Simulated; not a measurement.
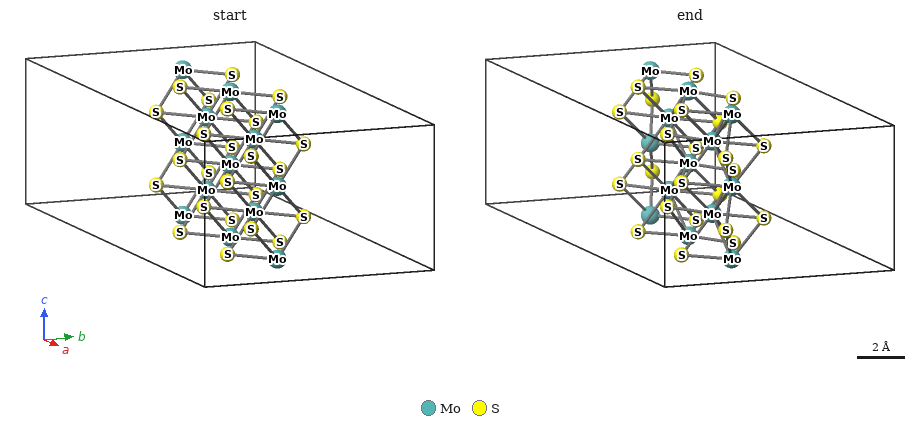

The structure of a wire of composition MoS2 before (left) and after (right) a relaxation, at one scale.

The picture is a ball-and-stick view of the 2 repeat of the cell, with the vacuum cut short (origin shifted), seen slightly off an axis.

Case: zigzag ribbon, 5 formula units a period, edge spins opposed.

The calculation used DFT PBE, scalar-relativistic, plane waves, PAW. Set-up: plane-wave cutoff 420 eV; k-point mesh 1 × 1 × 28; occupations gaussian; smearing width 0.05 eV; collinear spin; cell relaxed at fixed a, b, alpha, beta, gamma; force threshold 0.02 eV/Å; at most 45 steps.

Question: What changed between the two?

Answer: The run was cut off at its time limit before the relaxation converged, so the last structure is only a point on the way. The atom that moves furthest relative to the centre of the atoms is an S atom (0.76 Å). By element the largest moves are S 0.76 Å, Mo 0.36 Å. Along the periodic axis the drawn cell goes c 6.386 → 6.349 Å (−0.6 %). Near-neighbour distances that change, for instance: Mo–Mo 3.193 → 2.811 Å, Mo–S 2.430 → 2.266 Å, Mo–S 2.430 → 2.567 Å, Mo–S 2.430 → 2.350 Å. Among the angles between lasting bonds that change: S–Mo–S 180.0° → 146.9°, S–Mo–S 180.0° → 148.1°, S–Mo–S 82.1° → 108.7°. Over 17 accepted moves (19 points after the start) the energy falls by 2.715 eV per cell of the calculation. The largest force component goes from 3.1 to 0.15 eV/Å. The line search rejected the trial steps at points 5, 18 of the run, counted from 0. The program noted that the starting moments weren't kept.

Cost: a run of the PBE cell relaxation behind this (15 atoms in its input) was stopped at its time limit after 39 min of wall time on 4 threads of Intel Xeon Platinum 8259CL (Skylake/Cascade Lake), with a peak memory of 3.1 GiB. The command was `dft run input.yaml --threads 4 --pin off --max-ram 11264MiB --backend cpu --events-out ev --progress --plain --runs-dir out`. The host was shared, and the program was a development build.
